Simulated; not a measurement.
System: InAs (slab).

```yaml
crystal:
  lattice:
    - [4.33535, 0.00000, 0.00000]
    - [-2.16768, 3.75453, 0.00000]
    - [0.00000, 0.00000, 18.83907]
  atoms:
    - { symbol: In, position: [0.33333, 0.66667, 0.27440] }
    - { symbol: As, position: [0.66667, 0.33333, 0.23887] }
    - { symbol: In, position: [0.22222, 0.88889, 0.54032] }
    - { symbol: As, position: [0.55556, 0.55556, 0.50478] }
```

PAW files of the earlier set (soft_1).

Level of theory: DFT PBE+D3(BJ), scalar-relativistic, plane waves, PAW.

**Predict the valence pseudo-density and electron localisation function between the atoms.**

In–As (2.59 Å): ρ is about 0.43 e/Å³ halfway; the ELF is about 0.55 at the midpoint.

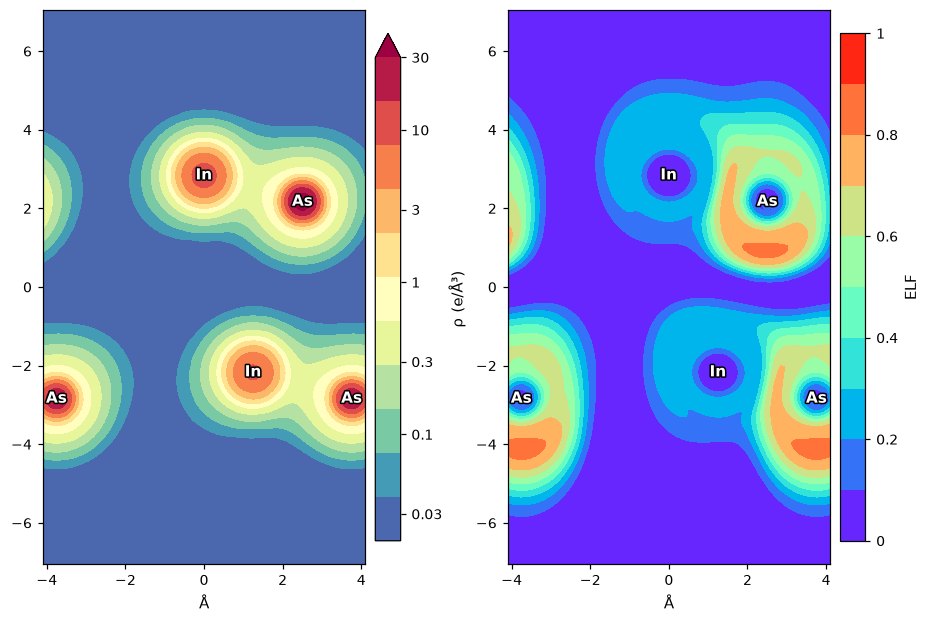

Computed valence pseudo-density and electron localisation function on the (110) plane of the calculation cell, a cut from vacuum to vacuum, in this order. 

The density is the valence pseudo-density of a PAW calculation; it isn't the true density close to the nuclei.

The PBE+D3(BJ) single point behind this (4 atoms in its input) took 23 s of wall time on one thread of Arm Neoverse V2, with a peak memory of 0.49 GiB. The host was shared, and the program was a development build.
